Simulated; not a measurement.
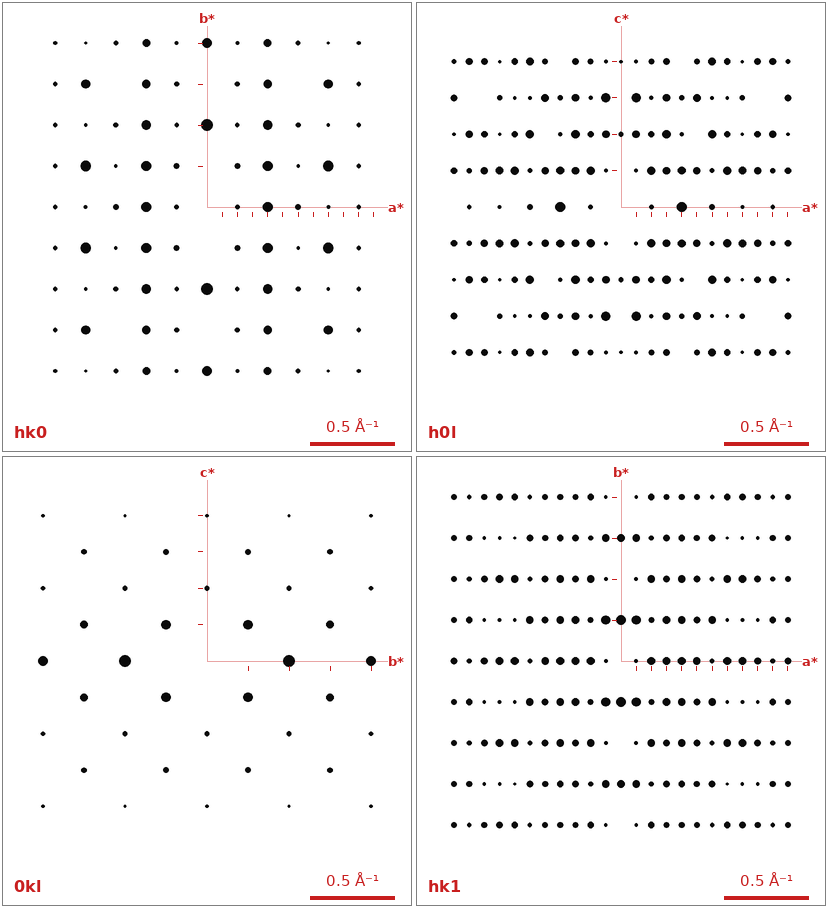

Four undistorted layers of reciprocal space, calculated for a single crystal (X-rays, kinematic |F|², B = 0.5 Å²). Tick marks count the reciprocal lattice steps of the conventional cell along each axis.

The compound is InSe. Structure: the end point of a relaxation (final pressure about 1.3 GPa) with DFT, PAW plane waves, pbe; the starting structure was generated, so it need not be a known form of this composition.

Q: Read the reciprocal cell and give the direct cell.

A: a* = 0.091, b* = 0.245, c* = 0.218 Å⁻¹; the cell is orthorhombic with a = 11.01 Å, b = 4.07 Å, c = 4.59 Å.

Q: List the systematic absences.

A: Reflections are present only under these conditions. hkl: no condition; hk0: h = 2n; h0l: no condition; 0kl: k + l = 2n; h00: h = 2n; 0k0: k = 2n; 00l: l = 2n. The lattice is primitive (P). A few very weak reflections are below the display threshold.

Q: Which space groups fit?

A: The intensities have Laue symmetry mmm (the hk0 layer shows 2mm, hk1 shows 2mm). With these conditions the candidates are Pn2_1a (No. 33), Pnma (No. 62) (symbols for these axes; some are non-standard settings). Diffraction geometry alone does not choose among them; the structure has Pnma.

Cost: the run behind this (8 atoms in its input) needed 5.5 min of wall time on 2 threads of Arm Neoverse N1, with a peak memory of 0.72 GiB. Launch command: `dft run input.yaml --threads 2 --pin off --max-ram 2560MiB --backend cpu --events-out ev --progress --plain --runs-dir out`. The host was shared, so the time is rough. The program was a development build.
